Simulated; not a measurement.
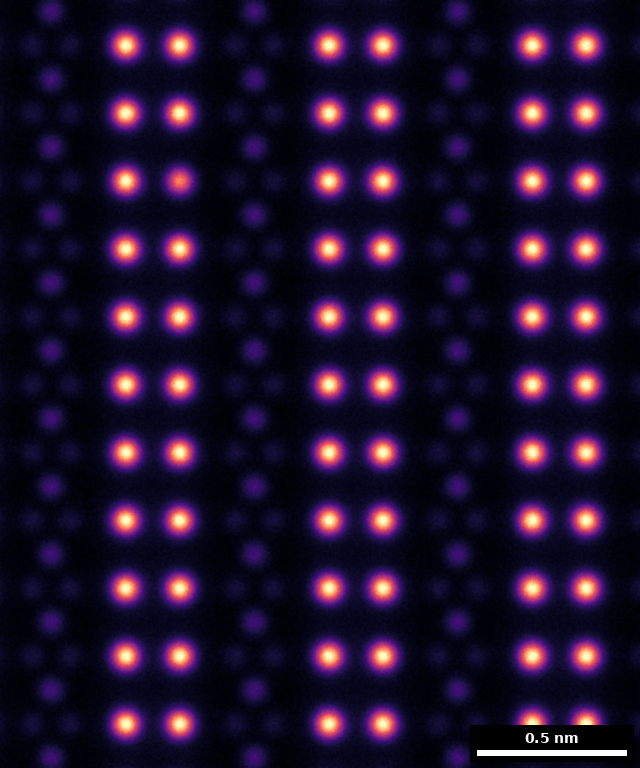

HAADF-like image of BrNO (P4/nmm, No. 129) along [110]. Simulated incoherent Z contrast: every atom adds Z^1.8 spread by a probe of 0.65 Å full width; channelling and multiple scattering are left out. The probe carries 25 % of its weight in a tail 2.5 times as wide. The display is stretched by a gamma of 0.8; percentages refer to the linear signal. Shot noise was added.

The sample is 3 repeats (13.7 Å) thick. One point defect was put into the perfect crystal, without relaxing the atoms around it. Brightness is counted from the darkest point of the image. Host structure: the end point of a relaxation (final pressure about 20 GPa) with DFT, PAW plane waves, pbe, spin-orbit; the starting structure was generated, so it need not be a known form of this composition.

> Where is the defect (in Å from the left and the top edge), and what does its contrast suggest?

At about 6 Å from the left and 6 Å from the top. The column is dimmer, which points to a vacancy or a lighter atom. The column holds 3 atoms (Br) through the sample, and one Br atom is missing, so its peak drops to about 65 % of that of its equals.

Run time: the run behind this (6 atoms in its input) needed 65 s of wall time on 2 threads of Arm Neoverse V2. The command was `dft run input.yaml --threads 2 --pin off --max-ram 3584MiB --backend cpu --events-out ev --progress --plain --runs-dir out`. The host was shared, so the time is rough. The program was a development build.
